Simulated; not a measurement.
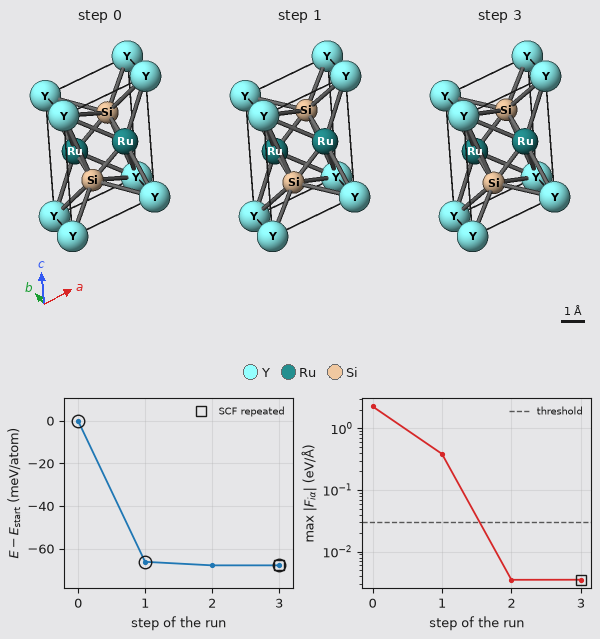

Frames of a relaxation of crystalline YSi$_{2}$Ru$_{2}$ (a generated structure, set up in I4/mmm), marked on the history of the run. Style: ball-and-stick. Shown: the cell of the calculation, slightly off an axis.

The start is a swapped structure.

Method: DFT, PAW plane waves, PBEsol. Settings: plane-wave cutoff 420 eV; k-point mesh 7 × 7 × 7; occupations gaussian; smearing width 0.1358 eV; no spin polarisation; atoms relaxed in a fixed cell; force threshold 0.03 eV/Å; at most 80 steps.

What happens along the run?

The largest moves, 0.14 Å, are those of Si atoms. Y and Ru stay in place. The cell doesn't change. Among the contacts that change: Si–Si 2.742 → 2.457 Å, Si–Y 3.325 → 3.467 Å, Ru–Si 2.283 → 2.348 Å, Si–Y 3.224 → 3.166 Å. The space group stays I4/mmm (No. 139). After 2 accepted moves (3 points after the start) the energy has fallen by 67.8 meV per atom. Largest force component: 2.3 eV/Å at the start, 0.0035 eV/Å at the end. 1 step only repeated the SCF at the same geometry. Cost: 41 s on 2 threads of Arm Neoverse V1, on a shared host, peak memory 0.44 GiB. From step 0 to 1: Si atoms move most (0.12 Å), energy −66.1 meV per atom. From step 1 to 3: Si atoms move most (0.02 Å), energy −1.7 meV per atom.
